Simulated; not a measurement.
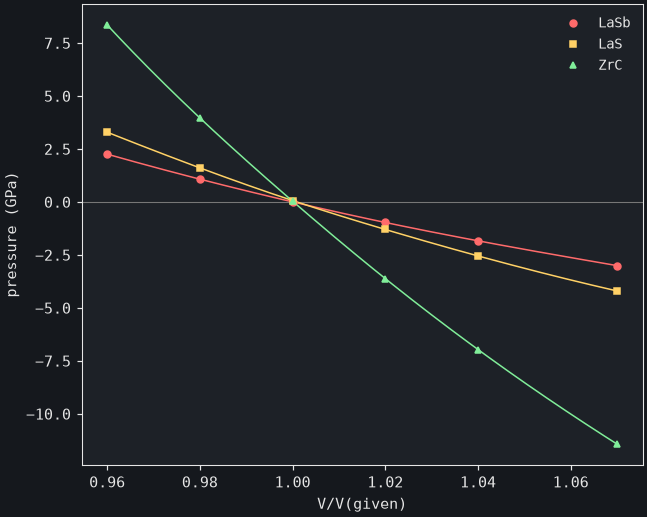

The picture above shows the pressure against V/V(given), with one curve for each compound, for LaS, LaSb and ZrC (all in space group P-6m2 (No. 187)).

Method: plane-wave density functional theory, PAW datasets, Gaussian smearing 0.05 eV: equation of state, the given cell scaled in volume with shape and atoms relaxed at each volume (as far as symmetry leaves them free); third-order Birch-Murnaghan fit. Level: r2SCAN, no spin polarisation.

PAW set soft_2; wave cutoff 500 eV; symmetry use detected.

Settings that differ: LaSb: k mesh 10×10×8; LaS: k mesh 10×10×10; ZrC: k mesh 12×12×12; V(given) differs: LaSb 35.97 Å³/atom, LaS 26.00 Å³/atom, ZrC 13.60 Å³/atom.

Question: Order the curves by fitted bulk modulus, smallest first.

Answer: LaSb 51, LaS 72, ZrC 189 GPa.

Question: For LaSb: what does the pressure do across the range?

Answer: It falls from 2.253 GPa at V/V(given) 0.96 to −3.008 GPa at 1.07, and changes sign near 1.00.

Question: For LaS: what does the pressure do across the range?

Answer: It falls from 3.289 GPa at V/V(given) 0.96 to −4.204 GPa at 1.07, and changes sign near 1.00.

Question: For ZrC: what does the pressure do across the range?

Answer: It falls from 8.4 GPa at V/V(given) 0.96 to −11.4 GPa at 1.07, and changes sign near 1.00.

Wall-clock times with 2 atoms in the input, where recorded: r2SCAN fixed-volume relaxation (15 runs), 24 to 38 s each; r2SCAN single point (3 runs), 30 to 39 s each. They ran on 2 threads of Arm Neoverse V1 or Arm Neoverse V2. The times give a sense of scale, and aren't a controlled comparison. The hosts were shared, and the program was a development build.
